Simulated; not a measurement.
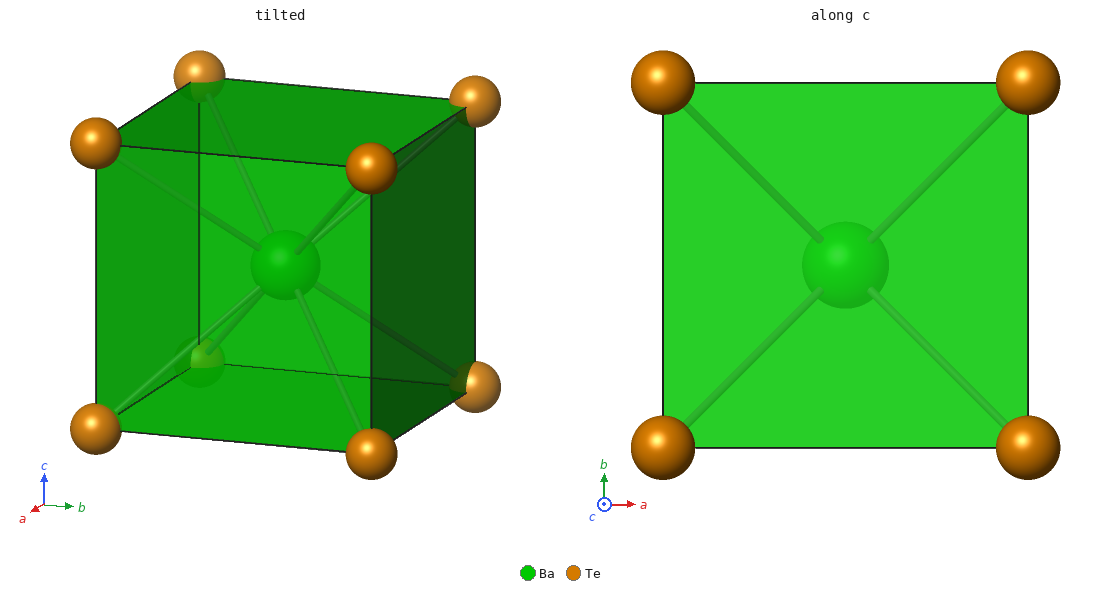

Polyhedral drawing of the structure, looking slightly off an axis and along the c axis. Lines trace the edges of the conventional unit cell.

BaTe, caesium chloride (CsCl, B2) type, space group Pm-3m (No. 221), a = 4.244 Å, b = 4.244 Å, c = 4.244 Å, α = 90.00°, β = 90.00°, γ = 90.00°. Origin of the cell: a structure type filled with these elements by a generator (whether the compound takes this form wasn't checked). Earlier steps of the study, as a rule a relaxation of our own, may have changed the cell and positions, so they can lie some per cent off the listed ones. It was run through an electronic-structure code as a DFT input.

This one geometry was computed with an electronic-structure code (DFT, plane waves, PAW) at five levels of theory: PBEsol, r2SCAN, PBE with spin-orbit coupling, HSE06 and LDA.

Which level gives the highest pressure at this volume, and what does that say about its equilibrium volume?

Answer. Highest: r2SCAN (0.0 GPa), PBE with spin-orbit coupling (0.0 GPa) and HSE06 (-0.4 GPa), which points to the largest equilibrium volume. Lowest, with the smallest volume: LDA (-3.0 GPa). Levels within 0.5 GPa of each other can't be told apart.

How does the band gap change with the level of theory?

Answer. LDA: a gap of 0.75 eV on the k-mesh; PBEsol: a gap of 0.78 eV on the k-mesh; PBE with spin-orbit coupling: a gap of 0.83 eV on the k-mesh; r2SCAN: a gap of 1.20 eV on the k-mesh; HSE06: a gap of 1.50 eV on the k-mesh.

Collect the results in a table.

Answer.
| level | cutoff (eV) | k-mesh of the run's cell | gap (eV) | pressure (GPa) |
| --- | --- | --- | --- | --- |
| PBEsol | 420 | 6×6×8 | 0.78 | -1.9 |
| r2SCAN | 500 | 6×6×8 | 1.20 | 0.0 |
| PBE with spin-orbit coupling | 420 | 6×6×8 | 0.83 | 0.0 |
| HSE06 | 420 | 4×4×4 | 1.50 | -0.4 |
| LDA | 420 | 6×6×8 | 0.75 | -3.0 |

Gaps are taken on the k-mesh, the band path or extra points of each run.

Wall time of the runs with 4 atoms in the input: LDA single point, 8.2 s; PBEsol single point, 8.4 s; r2SCAN single point, 19 s; PBE single point with spin-orbit coupling, 70 s; HSE06 single point, 72 s. They ran on 2 threads of Arm Neoverse V2. Launch command: `dft run input.yaml --threads 2 --pin off --max-ram 2662MiB --backend cpu --events-out ev --progress --plain --runs-dir out`. The times give a sense of scale, and aren't a controlled comparison. The hosts were shared, so the times are rough. The program was a development build.
